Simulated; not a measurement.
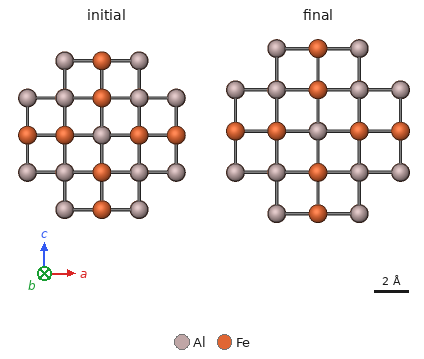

The structure of solid AlFe (a generated structure, set up in Fm-3m) (coarse preliminary run) before (left) and after (right) a relaxation, at one scale.

The picture is a ball-and-stick view of the conventional cell (4 times the calculation's cell), seen along the b axis. Lengths and directions refer to the drawn axes.

These are results of DFT PBE, scalar-relativistic, plane waves, PAW, not measurements.

Input file:
```yaml
crystal:
  lattice:
    - [0.0, 2.21780036, 2.21780036]
    - [2.21780036, 0.0, 2.21780036]
    - [2.21780036, 2.21780036, 0.0]
  atoms:
    - { symbol: Al, position: [0.5, 0.5, 0.5] }
    - { symbol: Fe, position: [0.0, 0.0, 0.0], spin: 4.0 }
basis:
  ecutwfc: 420
kpoints:
  mp_grid: { grid: [6, 6, 6] }
hamiltonian:
  xc: pbe
scf:
  occupations: { method: gaussian, width: 0.1 }
  lower_state_search: "off"
output:
  forces: true
  stress: true
  eigenvalues: true
  populations: true
magnetization:
  spin_polarized: true
relax:
  adjacent_minimum: "off"
  f_tol: 0.04
  max_steps: 70
  cell: { stress_tol: 0.4 }
```

Command:
```bash
dft run input.yaml --threads 1 --pin off --max-ram 2560MiB --backend cpu --events-out ev --progress --plain --runs-dir out
```

Question: Summarise the run.

Answer: After 6 accepted moves (8 points after the start) the energy has fallen by 0.944 eV per cell of the calculation. All forces vanish by symmetry, so only the cell relaxes. The pressure goes from 51.04 to −0.01 GPa. The SCF was repeated twice at an unchanged geometry on a basis and grid sized afresh for the cell, which shifted the energy by 40.1 meV per cell of the calculation at most. No atom moves by more than 0.005 Å relative to the cell. The volume changes by +36.6 %, with a = b = c 4.436 → 4.922 Å (+11.0 %). Among the contacts that change: Al1–Fe2 2.218 → 2.461 Å. The space group stays Fm-3m (No. 225). The run took 11 s on 1 thread of Arm Neoverse V1, on a shared host, peak memory 0.28 GiB.
